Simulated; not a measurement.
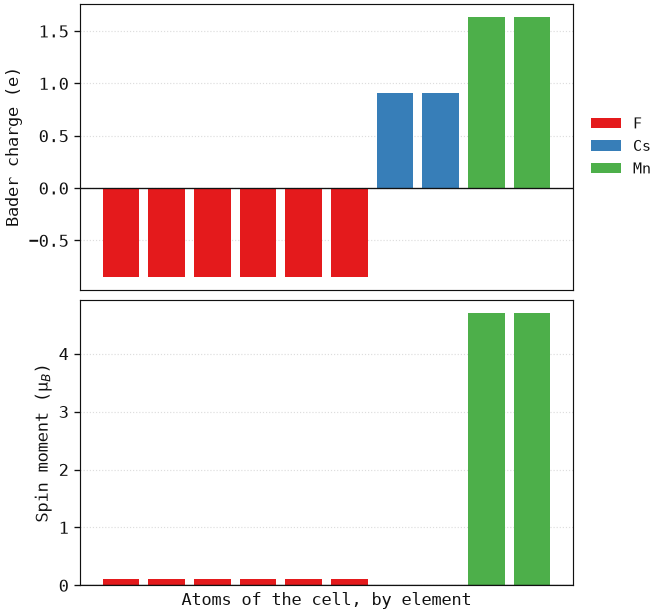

Bader charges of the atoms (positive: electrons lost), with their spin moments below.

System: CsMnF$_{3}$, space group Pm-3m, 10 atoms in the cell, a structure borrowed from another compound.

```
Mn F Cs
1.0
     0.00000    4.32464    4.32464
     4.32464    0.00000    4.32464
     4.32464    4.32464    0.00000
Mn F Cs
2 6 2
Direct
  0.00000 0.00000 0.00000
  0.50000 0.50000 0.50000
  0.75000 0.25000 0.25000
  0.25000 0.75000 0.75000
  0.25000 0.75000 0.25000
  0.75000 0.25000 0.75000
  0.25000 0.25000 0.75000
  0.75000 0.75000 0.25000
  0.25000 0.25000 0.25000
  0.75000 0.75000 0.75000
```

Computed with an electronic-structure code: DFT with r2SCAN, PAW plane waves, spin-polarised, 5×5×5 k mesh, Fermi-Dirac smearing of 0.034 eV.

Q: Which way does charge flow, and how much?

A: The Bader charges are Mn +1.63 e, Cs +0.91 e and F −0.85 e. Summed over the cell, Mn gives up most (3.3 e) and F takes most (5.1 e).

Q: Which atoms carry the moments, and how are they ordered?

A: The largest moments sit on Mn, up to 4.7 μB, all parallel; the cell's net moment is 10.0 μB.

This magnetic state lies 7 meV an atom above the lowest one found. The structure was built from a prototype or by substitution, so it need not be a known phase.

Run time: the run behind this (10 atoms in its input) took 55 s (wall time) on 2 threads of Arm Neoverse V1, with a peak memory of 0.96 GiB. Command: `dft run input.yaml --threads 2 --pin off --max-ram 5120MiB --backend cpu --events-out ev --progress --plain --runs-dir out`. The host was shared with other jobs. The program was a development build.
